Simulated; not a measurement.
LaTe2: geometry relaxation (part 1 of 2)

The run: geometry relaxation of LaTe2 (6 atoms in the cell). Method and program: DFT PBEsol, scalar-relativistic, plane waves, PAW, no spin polarisation.

The structure was built on a prototype by a generator; it need not be a known phase. Figures and captions count atoms from 1; the log counts them from 0 in places.

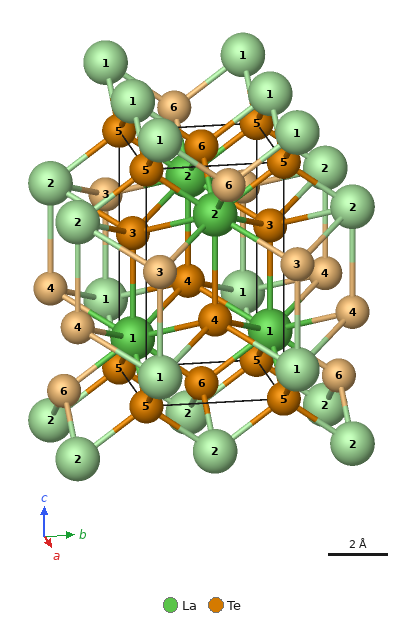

Fig. 1: The input geometry (ball-and-stick view of the cell of the calculation, seen at an oblique angle; neighbours outside the cell are drawn fainter; atoms are numbered from 1 in the order of the input). An atom can appear more than once, as a periodic image.

## The input
```yaml
crystal:
  lattice:
    - [4.7627179942, 0.0, 0.0]
    - [0.0, 4.7627179942, 0.0]
    - [0.0, 0.0, 8.3967529407]
  atoms:
    - { symbol: La, position: [0.5, 0.0, 0.2058] }
    - { symbol: La, position: [0.0, 0.5, 0.7942] }
    - { symbol: Te, position: [0.5, 0.0, 0.6497] }
    - { symbol: Te, position: [0.0, 0.5, 0.3503] }
    - { symbol: Te, position: [0.0, 0.0, 0.0] }
    - { symbol: Te, position: [0.5, 0.5, 0.0] }
basis:
  ecutwfc: 420
kpoints:
  mp_grid: { grid: [4, 4, 4] }
hamiltonian:
  xc: pbesol
scf:
  occupations: { method: gaussian, width: 0.1 }
output:
  forces: true
  stress: true
  eigenvalues: true
relax:
  adjacent_minimum: "off"
  f_tol: 0.05
  max_steps: 80
  cell: { stress_tol: 0.5 }
```

Run on 4 threads of Arm Neoverse V2, 24 GiB of memory available, shared host.

Command:
```bash
dft run input.yaml --threads 4 --pin off --max-ram 10240MiB --backend cpu --events-out ev --progress --plain --runs-dir out
```

## Output
```
Engine: dft, aarch64-unknown-linux-gnu
Pseudopotentials: kind: paw
Pseudopotential: La, paw, valence charge 11, recommended cutoff 420 eV (normal), La.paw
Pseudopotential: Te, paw, valence charge 16, recommended cutoff 420 eV (normal), Te.paw
Functional definition: PBEsol
  exchange = pbesol_x
  correlation = pbesol_c
Crystal: 6 atoms, lattice volume = 190.468 Å³
Basis set: ecut = 420 eV, 3685 PW (Γ), exchange–correlation on 64×64×120 points (8 copies of the dense FFT grid, shifted against one another)
Bands: 52, of which v1, the nominal top of the filled ones, is band 43 counted from 1 (42 counted from 0)
Symmetry: 16 space group operations
Space group: P4/nmm (ITA 129), of the structure as read, at distance tolerance 5.8e-5 Å
k-points: 18 of 64
Non-local potential: La, projectors of the file, l = 0: 3, l = 1: 2, l = 2: 2, l = 3: 3
Non-local potential: Te, projectors of the file, l = 0: 2, l = 1: 2, l = 2: 2, l = 3: 2
PAW form: soft (Blöchl's): semilocal exchange-correlation on the pseudo side does not see the compensation charge
PAW frozen core: La, regenerated for the run's functional, and the local potential with it (the file was generated under x = pbe(κ = 0.804, μ = 0.2195149727645171), c = pbe(β = 0.06672455060314922))
PAW frozen core: Te, regenerated for the run's functional, and the local potential with it (the file was generated under x = pbe(κ = 0.804, μ = 0.2195149727645171), c = pbe(β = 0.06672455060314922))
PAW one-centre angular grid: La, 590 points (default); XC on 64 Gauss nodes
PAW one-centre angular grid: Te, 590 points (default); XC on 64 Gauss nodes
Initial density: superposition of atomic densities (neutral atoms: chi_scale 0, normalization atom), corrected by the library's trained network
Initial wavefunctions: pseudopotential atomic-orbital guess
Functional: x = pbesol(κ = 0.804, μ = 0.12345679012345678), c = pbesol(β = 0.046)
SCF iter   1: F=—  HF=-39933.916906 eV  |F-HF|=—  |Δ(HF+E_count)|=         —  Δρ=4.78e-3  dr2=7.79e-2  ethr=1.77e-3  ⟨swp⟩=8.3  Hψ=3890  notcnv=0
preconditioner: auto → Kerker (q_TF=auto, 2.390 Å⁻¹)  [metal: Δε(μ)=0.092 eV  Ē_g=9.785 eV  σ=0.100 eV  W_gap=0.44  n_scr=38 (ndim 8)  ℏωp=17.4 eV  f_vac=0.007  D(μ)=4.28/eV (n_scr^D=36)]
SCF iter   2: F=—  HF=-39933.914771 eV  |F-HF|=—  |Δ(HF+E_count)|=   2.13e-3  Δρ=2.83e-3  dr2=3.12e-2  ethr=9.06e-5  ⟨swp⟩=1.9  Hψ=1280  notcnv=0
SCF iter   3: F=—  HF=-39933.915985 eV  |F-HF|=—  |Δ(HF+E_count)|=   1.21e-3  Δρ=6.45e-4  dr2=2.42e-3  ethr=3.62e-5  ⟨swp⟩=2.6  Hψ=1403  notcnv=0  defer=2
SCF iter   4: F=—  HF=-39933.915471 eV  |F-HF|=—  |Δ(HF+E_count)|=   5.14e-4  Δρ=3.18e-4  dr2=1.03e-3  ethr=2.81e-6  ⟨swp⟩=2.1  Hψ=1511  notcnv=0  defer=2
SCF iter   5: F=—  HF=-39933.915366 eV  |F-HF|=—  |Δ(HF+E_count)|=   1.05e-4  Δρ=1.38e-4  dr2=9.11e-5  ethr=1.20e-6  ⟨swp⟩=2.0  Hψ=1037  notcnv=0  defer=2
SCF iter   6: F=—  HF=-39933.915348 eV  |F-HF|=—  |Δ(HF+E_count)|=   1.79e-5  Δρ=4.15e-5  dr2=7.96e-6  ethr=1.06e-7  ⟨swp⟩=2.0  Hψ=1137  notcnv=0  defer=3
SCF iter   7: F=—  HF=-39933.915349 eV  |F-HF|=—  |Δ(HF+E_count)|=   8.14e-7  Δρ=1.62e-5  dr2=8.92e-7  ethr=9.26e-9  ⟨swp⟩=2.5  Hψ=1369  notcnv=0  defer=4
SCF iter   8: F=-39933.915349 eV  HF=-39933.915349 eV  |F-HF|=3.54e-9  |Δ(HF+E_count)|=   8.85e-9  Δρ=4.46e-6  dr2=4.98e-8  ethr=1.16e-10  ⟨swp⟩=13.9  Hψ=5523  notcnv=0
SCF 1 converged in 8 iterations: F = -39933.915349 eV  dr2 = 4.98e-8
  greatest PAW one-centre occupation: 0.999 electrons in one spin orbital (limit 2), on the Te atom at site 5 (counted from 0), in its partial waves of l = 2
relax step   1: F+E_penalty+E_count = -39933.91534879 eV  Δ(F+E_penalty+E_count) = +0.000e0 eV  max|allowed force component| = 4.346e0 eV/Å  Δτ_max = 0.0000 Å  P = +5.583 GPa  Ω = 190.468 Å³  (8 SCF iters, dr2 threshold 1.00e-7 eV, accepted)
Crystal: 6 atoms, lattice volume = 195.160 Å³
Basis set: ecut = 420 eV, 3793 PW (Γ), exchange–correlation on 64×64×120 points (8 copies of the dense FFT grid, shifted against one another)
Initial density: handed on by an earlier stage of this run
Initial wavefunctions: those handed on with the density
iter 1 solved again at ethr=2.91e-3 eV; its pass at ethr=3.10e-3 eV (dr2=2.51e0 eV) is discarded
SCF iter   1: F=—  HF=-39935.687574 eV  |F-HF|=—  |Δ(HF+E_count)|=         —  Δρ=1.31e-2  dr2=2.52e0  ethr=2.91e-3  ⟨swp⟩=1.1  Hψ=5491  notcnv=0
preconditioner: auto → Kerker (q_TF=auto, 2.380 Å⁻¹)  [metal: Δε(μ)=0.011 eV  Ē_g=9.773 eV  σ=0.100 eV  W_gap=0.06  n_scr=46 (ndim 8)  ℏωp=17.2 eV  f_vac=0.002  D(μ)=6.28/eV (n_scr^D=46)]
SCF iter   2: F=—  HF=-39935.477236 eV  |F-HF|=—  |Δ(HF+E_count)|=   2.10e-1  Δρ=6.59e-3  dr2=8.29e-1  ethr=2.91e-3  ⟨swp⟩=4.3  Hψ=1284  notcnv=0  defer=3
SCF iter   3: F=—  HF=-39935.380969 eV  |F-HF|=—  |Δ(HF+E_count)|=   9.63e-2  Δρ=1.89e-3  dr2=5.12e-2  ethr=9.64e-4  ⟨swp⟩=3.5  Hψ=1362  notcnv=0  defer=42
SCF iter   4: F=—  HF=-39935.376033 eV  |F-HF|=—  |Δ(HF+E_count)|=   4.94e-3  Δρ=9.27e-4  dr2=5.34e-3  ethr=5.95e-5  ⟨swp⟩=2.4  Hψ=1101  notcnv=0  defer=46
SCF iter   5: F=—  HF=-39935.375191 eV  |F-HF|=—  |Δ(HF+E_count)|=   8.42e-4  Δρ=2.99e-4  dr2=8.98e-4  ethr=6.21e-6  ⟨swp⟩=2.1  Hψ=1151  notcnv=0  defer=46
SCF iter   6: F=—  HF=-39935.375172 eV  |F-HF|=—  |Δ(HF+E_count)|=   1.94e-5  Δρ=1.37e-4  dr2=8.56e-5  ethr=1.04e-6  ⟨swp⟩=2.2  Hψ=1061  notcnv=0  defer=46
SCF iter   7: F=—  HF=-39935.375187 eV  |F-HF|=—  |Δ(HF+E_count)|=   1.52e-5  Δρ=4.48e-5  dr2=6.26e-6  ethr=9.95e-8  ⟨swp⟩=2.3  Hψ=1451  notcnv=0  defer=47
SCF iter   8: F=—  HF=-39935.375189 eV  |F-HF|=—  |Δ(HF+E_count)|=   1.60e-6  Δρ=1.55e-5  dr2=6.49e-7  ethr=7.28e-9  ⟨swp⟩=2.0  Hψ=1659  notcnv=0  defer=47
SCF iter   9: F=-39935.375189 eV  HF=-39935.375189 eV  |F-HF|=2.32e-8  |Δ(HF+E_count)|=   1.04e-7  Δρ=4.89e-6  dr2=6.95e-8  ethr=6.98e-10  ⟨swp⟩=23.7  Hψ=5444  notcnv=0
SCF 2 converged in 9 iterations: F = -39935.375189 eV  dr2 = 6.95e-8
  greatest PAW one-centre occupation: 0.998 electrons in one spin orbital (limit 2), on the Te atom at site 5 (counted from 0), in its partial waves of l = 2
relax step   2: F+E_penalty+E_count = -39935.37518883 eV  Δ(F+E_penalty+E_count) = -1.460e0 eV  max|allowed force component| = 2.502e0 eV/Å  Δτ_max = 0.1965 Å  P = +0.403 GPa  Ω = 195.160 Å³  energy of the carried Pulay correction = -5.815e-4 eV  (9 SCF iters, dr2 threshold 6.00e-7 eV, accepted)
Crystal: 6 atoms, lattice volume = 192.504 Å³
Basis set: ecut = 420 eV, 3749 PW (Γ), exchange–correlation on 64×64×120 points (8 copies of the dense FFT grid, shifted against one another)
iter 1 solved again at ethr=2.44e-3 eV; its pass at ethr=3.10e-3 eV (dr2=2.10e0 eV) is discarded
SCF iter   1: F=—  HF=-39936.675867 eV  |F-HF|=—  |Δ(HF+E_count)|=         —  Δρ=1.19e-2  dr2=2.10e0  ethr=2.44e-3  ⟨swp⟩=1.0  Hψ=6096  notcnv=0
preconditioner: auto → Kerker (q_TF=auto, 2.385 Å⁻¹)  [metal: Δε(μ)=0.041 eV  Ē_g=9.693 eV  σ=0.100 eV  W_gap=0.22  n_scr=46 (ndim 8)  ℏωp=17.3 eV  f_vac=0.000  D(μ)=5.58/eV (n_scr^D=38)]
SCF iter   2: F=—  HF=-39936.492514 eV  |F-HF|=—  |Δ(HF+E_count)|=   1.83e-1  Δρ=7.55e-3  dr2=1.11e0  ethr=2.44e-3  ⟨swp⟩=3.2  Hψ=1085  notcnv=0
preconditioner: auto → Resta (q_TF=auto, 2.385 Å⁻¹)  ε∞=4.2  [insulator: Δε(μ)=0.380 eV  Ē_g=9.701 eV  σ=0.100 eV  W_gap=0.59  n_scr=46 (ndim 8)  ℏωp=17.3 eV  f_vac=0.000  D(μ)=6.60/eV (n_scr^D=46)  ε∞_Penn≈4.2]
SCF iter   3: F=—  HF=-39936.329114 eV  |F-HF|=—  |Δ(HF+E_count)|=   1.63e-1  Δρ=4.18e-3  dr2=9.52e-2  ethr=1.29e-3  ⟨swp⟩=4.8  Hψ=1690  notcnv=0  defer=41
SCF iter   4: F=—  HF=-39936.318215 eV  |F-HF|=—  |Δ(HF+E_count)|=   1.09e-2  Δρ=7.21e-4  dr2=5.04e-3  ethr=1.11e-4  ⟨swp⟩=2.7  Hψ=1208  notcnv=0  defer=45
SCF iter   5: F=—  HF=-39936.317477 eV  |F-HF|=—  |Δ(HF+E_count)|=   7.38e-4  Δρ=2.40e-4  dr2=6.02e-4  ethr=5.86e-6  ⟨swp⟩=2.1  Hψ=1109  notcnv=0  defer=45
SCF iter   6: F=—  HF=-39936.317398 eV  |F-HF|=—  |Δ(HF+E_count)|=   7.92e-5  Δρ=7.43e-5  dr2=2.42e-5  ethr=7.00e-7  ⟨swp⟩=2.0  Hψ=1095  notcnv=0  defer=45
SCF iter   7: F=—  HF=-39936.317369 eV  |F-HF|=—  |Δ(HF+E_count)|=   2.96e-5  Δρ=2.32e-5  dr2=1.64e-6  ethr=2.81e-8  ⟨swp⟩=2.1  Hψ=1705  notcnv=0  defer=45
SCF iter   8: F=-39936.317369 eV  HF=-39936.317369 eV  |F-HF|=2.03e-7  |Δ(HF+E_count)|=   4.85e-7  Δρ=7.34e-6  dr2=2.98e-7  ethr=6.98e-10  ⟨swp⟩=18.9  Hψ=5521  notcnv=0
the search or the solves at the SCF's close seem to have found levels that the self-consistency loop had missed (the run counts 1). By its estimate they hold under 1e-12 electrons; where the run keeps them, the occupations were computed again with them
SCF 3 converged in 8 iterations: F = -39936.317369 eV  dr2 = 2.98e-7
relax step   3: F+E_penalty+E_count = -39936.31736893 eV  Δ(F+E_penalty+E_count) = -9.422e-1 eV  max|allowed force component| = 1.433e0 eV/Å  Δτ_max = 0.1950 Å  P = -1.385 GPa  Ω = 192.504 Å³  energy of the carried Pulay correction = -2.541e-4 eV  (8 SCF iters, dr2 threshold 6.00e-7 eV, accepted)
Crystal: 6 atoms, lattice volume = 185.676 Å³
Basis set: ecut = 420 eV, 3637 PW (Γ), exchange–correlation on 64×64×120 points (8 copies of the dense FFT grid, shifted against one another)
iter 1 solved again at ethr=1.42e-3 eV; its pass at ethr=3.10e-3 eV (dr2=1.22e0 eV) is discarded
SCF iter   1: F=—  HF=-39937.176232 eV  |F-HF|=—  |Δ(HF+E_count)|=         —  Δρ=9.38e-3  dr2=1.22e0  ethr=1.42e-3  ⟨swp⟩=1.0  Hψ=6036  notcnv=0
preconditioner: auto → Resta (q_TF=auto, 2.400 Å⁻¹)  ε∞=4.3  [insulator: Δε(μ)=0.213 eV  Ē_g=9.706 eV  σ=0.100 eV  W_gap=0.65  n_scr=38 (ndim 8)  ℏωp=17.7 eV  f_vac=0.000  D(μ)=1.67/eV (n_scr^D=2)  ε∞_Penn≈4.3]
SCF iter   2: F=—  HF=-39936.956870 eV  |F-HF|=—  |Δ(HF+E_count)|=   2.19e-1  Δρ=3.77e-3  dr2=9.35e-2  ethr=1.42e-3  ⟨swp⟩=5.1  Hψ=1908  notcnv=0  defer=10
SCF iter   3: F=—  HF=-39936.938942 eV  |F-HF|=—  |Δ(HF+E_count)|=   1.79e-2  Δρ=1.36e-3  dr2=3.36e-3  ethr=1.09e-4  ⟨swp⟩=3.3  Hψ=1585  notcnv=0  defer=33
SCF iter   4: F=—  HF=-39936.938217 eV  |F-HF|=—  |Δ(HF+E_count)|=   7.25e-4  Δρ=4.06e-4  dr2=4.66e-4  ethr=3.91e-6  ⟨swp⟩=2.1  Hψ=1420  notcnv=0  defer=33
SCF iter   5: F=—  HF=-39936.938107 eV  |F-HF|=—  |Δ(HF+E_count)|=   1.10e-4  Δρ=1.00e-4  dr2=2.26e-5  ethr=5.42e-7  ⟨swp⟩=2.1  Hψ=1604  notcnv=0  defer=34
SCF iter   6: F=—  HF=-39936.938107 eV  |F-HF|=—  |Δ(HF+E_count)|=   6.75e-7  Δρ=3.27e-5  dr2=2.52e-6  ethr=2.62e-8  ⟨swp⟩=2.1  Hψ=1472  notcnv=0  defer=33
SCF iter   7: F=-39936.938108 eV  HF=-39936.938108 eV  |F-HF|=2.76e-8  |Δ(HF+E_count)|=   5.49e-7  Δρ=6.38e-6  dr2=1.09e-7  ethr=6.98e-10  ⟨swp⟩=15.8  Hψ=5642  notcnv=0
SCF 4 converged in 7 iterations: F = -39936.938108 eV  dr2 = 1.09e-7
relax step   4: F+E_penalty+E_count = -39936.93810797 eV  Δ(F+E_penalty+E_count) = -6.207e-1 eV  max|allowed force component| = 1.187e-1 eV/Å  Δτ_max = 0.1949 Å  P = -0.594 GPa  Ω = 185.676 Å³  energy of the carried Pulay correction = +6.088e-4 eV  (7 SCF iters, dr2 threshold 6.00e-7 eV, accepted)
Crystal: 6 atoms, lattice volume = 185.758 Å³
Basis set: ecut = 420 eV, 3663 PW (Γ), exchange–correlation on 64×64×120 points (8 copies of the dense FFT grid, shifted against one another)
iter 1 solved again at ethr=9.13e-5 eV; its pass at ethr=3.10e-3 eV (dr2=7.86e-2 eV) is discarded
SCF iter   1: F=—  HF=-39937.082321 eV  |F-HF|=—  |Δ(HF+E_count)|=         —  Δρ=4.23e-3  dr2=7.91e-2  ethr=9.13e-5  ⟨swp⟩=1.8  Hψ=6123  notcnv=0
preconditioner: auto → Kerker (q_TF=auto, 2.400 Å⁻¹)  [metal: Δε(μ)=0.097 eV  Ē_g=9.808 eV  σ=0.100 eV  W_gap=0.48  n_scr=38 (ndim 8)  ℏωp=17.7 eV  f_vac=0.000  D(μ)=1.53/eV (n_scr^D=2)]
SCF iter   2: F=—  HF=-39937.067419 eV  |F-HF|=—  |Δ(HF+E_count)|=   1.49e-2  Δρ=2.42e-3  dr2=3.13e-2  ethr=9.13e-5  ⟨swp⟩=1.5  Hψ=1097  notcnv=0
preconditioner: auto → Resta (q_TF=auto, 2.400 Å⁻¹)  ε∞=4.2  [insulator: Δε(μ)=0.103 eV  Ē_g=9.804 eV  σ=0.100 eV  W_gap=0.52  n_scr=38 (ndim 8)  ℏωp=17.7 eV  f_vac=0.000  D(μ)=1.50/eV (n_scr^D=2)  ε∞_Penn≈4.2]
SCF iter   3: F=—  HF=-39937.059791 eV  |F-HF|=—  |Δ(HF+E_count)|=   7.63e-3  Δρ=3.77e-4  dr2=4.34e-4  ethr=3.64e-5  ⟨swp⟩=2.2  Hψ=1485  notcnv=0
SCF iter   4: F=—  HF=-39937.059659 eV  |F-HF|=—  |Δ(HF+E_count)|=   1.32e-4  Δρ=1.47e-4  dr2=7.42e-5  ethr=5.05e-7  ⟨swp⟩=2.0  Hψ=1706  notcnv=0
SCF iter   5: F=—  HF=-39937.059655 eV  |F-HF|=—  |Δ(HF+E_count)|=   4.42e-6  Δρ=3.50e-5  dr2=3.79e-6  ethr=8.63e-8  ⟨swp⟩=2.0  Hψ=1149  notcnv=0
SCF iter   6: F=-39937.059655 eV  HF=-39937.059655 eV  |F-HF|=1.93e-7  |Δ(HF+E_count)|=   7.82e-7  Δρ=1.06e-5  dr2=3.11e-7  ethr=6.98e-10  ⟨swp⟩=15.0  Hψ=5745  notcnv=0
the search or the solves at the SCF's close seem to have found levels that the self-consistency loop had missed (the run counts 1). By its estimate they hold under 1e-12 electrons; where the run keeps them, the occupations were computed again with them
SCF 5 converged in 6 iterations: F = -39937.059655 eV  dr2 = 3.11e-7
relax step   5: F+E_penalty+E_count = -39937.05965522 eV  Δ(F+E_penalty+E_count) = -1.215e-1 eV  max|allowed force component| = 3.243e-1 eV/Å  Δτ_max = 0.0867 Å  P = -0.578 GPa  Ω = 185.758 Å³  energy of the carried Pulay correction = +5.982e-4 eV  (6 SCF iters, dr2 threshold 6.00e-7 eV, accepted)
Crystal: 6 atoms, lattice volume = 183.980 Å³
Basis set: ecut = 420 eV, 3623 PW (Γ), exchange–correlation on 64×64×120 points (8 copies of the dense FFT grid, shifted against one another)
iter 1 solved again at ethr=2.44e-5 eV; its pass at ethr=3.10e-3 eV (dr2=2.09e-2 eV) is discarded
SCF iter   1: F=—  HF=-39937.089190 eV  |F-HF|=—  |Δ(HF+E_count)|=         —  Δρ=1.96e-3  dr2=2.15e-2  ethr=2.44e-5  ⟨swp⟩=2.0  Hψ=5086  notcnv=0
preconditioner: auto → Resta (q_TF=auto, 2.404 Å⁻¹)  ε∞=4.3  [insulator: Δε(μ)=0.228 eV  Ē_g=9.811 eV  σ=0.100 eV  W_gap=0.73  n_scr=38 (ndim 8)  ℏωp=17.7 eV  f_vac=0.000  D(μ)=1.82/eV (n_scr^D=2)  ε∞_Penn≈4.3]
SCF iter   2: F=—  HF=-39937.084930 eV  |F-HF|=—  |Δ(HF+E_count)|=   4.26e-3  Δρ=8.75e-4  dr2=1.72e-3  ethr=2.44e-5  ⟨swp⟩=2.4  Hψ=1282  notcnv=0
SCF iter   3: F=—  HF=-39937.084545 eV  |F-HF|=—  |Δ(HF+E_count)|=   3.85e-4  Δρ=3.50e-4  dr2=2.41e-4  ethr=2.00e-6  ⟨swp⟩=2.4  Hψ=1591  notcnv=0
SCF iter   4: F=—  HF=-39937.084433 eV  |F-HF|=—  |Δ(HF+E_count)|=   1.12e-4  Δρ=5.92e-5  dr2=8.61e-6  ethr=2.81e-7  ⟨swp⟩=2.0  Hψ=1397  notcnv=0
SCF iter   5: F=-39937.084432 eV  HF=-39937.084432 eV  |F-HF|=3.15e-8  |Δ(HF+E_count)|=   9.72e-7  Δρ=1.89e-5  dr2=5.61e-7  ethr=6.98e-10  ⟨swp⟩=12.0  Hψ=6509  notcnv=0
SCF 6 converged in 5 iterations: F = -39937.084432 eV  dr2 = 5.61e-7
relax step   6: F+E_penalty+E_count = -39937.08443169 eV  Δ(F+E_penalty+E_count) = -2.478e-2 eV  max|allowed force component| = 9.392e-2 eV/Å  Δτ_max = 0.0533 Å  P = -0.122 GPa  Ω = 183.980 Å³  energy of the carried Pulay correction = +8.279e-4 eV  (5 SCF iters, dr2 threshold 6.00e-7 eV, accepted)
Crystal: 6 atoms, lattice volume = 183.611 Å³
Basis set: ecut = 420 eV, 3631 PW (Γ), exchange–correlation on 64×64×120 points (8 copies of the dense FFT grid, shifted against one another)
iter 1 solved again at ethr=3.67e-6 eV; its pass at ethr=3.10e-3 eV (dr2=3.15e-3 eV) is discarded
SCF iter   1: F=—  HF=-39937.086994 eV  |F-HF|=—  |Δ(HF+E_count)|=         —  Δρ=6.58e-4  dr2=3.69e-3  ethr=3.67e-6  ⟨swp⟩=2.9  Hψ=4722  notcnv=0
preconditioner: auto → Resta (q_TF=auto, 2.404 Å⁻¹)  ε∞=4.3  [insulator: Δε(μ)=0.276 eV  Ē_g=9.836 eV  σ=0.100 eV  W_gap=0.62  n_scr=38 (ndim 8)  ℏωp=17.8 eV  f_vac=0.000  D(μ)=1.77/eV (n_scr^D=2)  ε∞_Penn≈4.3]
SCF iter   2: F=—  HF=-39937.086318 eV  |F-HF|=—  |Δ(HF+E_count)|=   6.76e-4  Δρ=2.91e-4  dr2=3.22e-4  ethr=3.67e-6  ⟨swp⟩=2.0  Hψ=1279  notcnv=0
SCF iter   3: F=—  HF=-39937.086162 eV  |F-HF|=—  |Δ(HF+E_count)|=   1.55e-4  Δρ=9.55e-5  dr2=2.19e-5  ethr=3.75e-7  ⟨swp⟩=2.0  Hψ=1361  notcnv=0
SCF iter   4: F=—  HF=-39937.086156 eV  |F-HF|=—  |Δ(HF+E_count)|=   6.30e-6  Δρ=1.83e-5  dr2=8.22e-7  ethr=2.55e-8  ⟨swp⟩=2.0  Hψ=1650  notcnv=0
SCF iter   5: F=-39937.086156 eV  HF=-39937.086156 eV  |F-HF|=1.83e-8  |Δ(HF+E_count)|=   6.52e-8  Δρ=6.11e-6  dr2=9.16e-8  ethr=6.41e-10  ⟨swp⟩=11.9  Hψ=5469  notcnv=0
SCF 7 converged in 5 iterations: F = -39937.086156 eV  dr2 = 9.16e-8
```

Timing: the PBEsol cell relaxation behind this (6 atoms in its input) took 27 s of wall time on 4 threads of Arm Neoverse V2. The machine was shared, and the program was a development build.
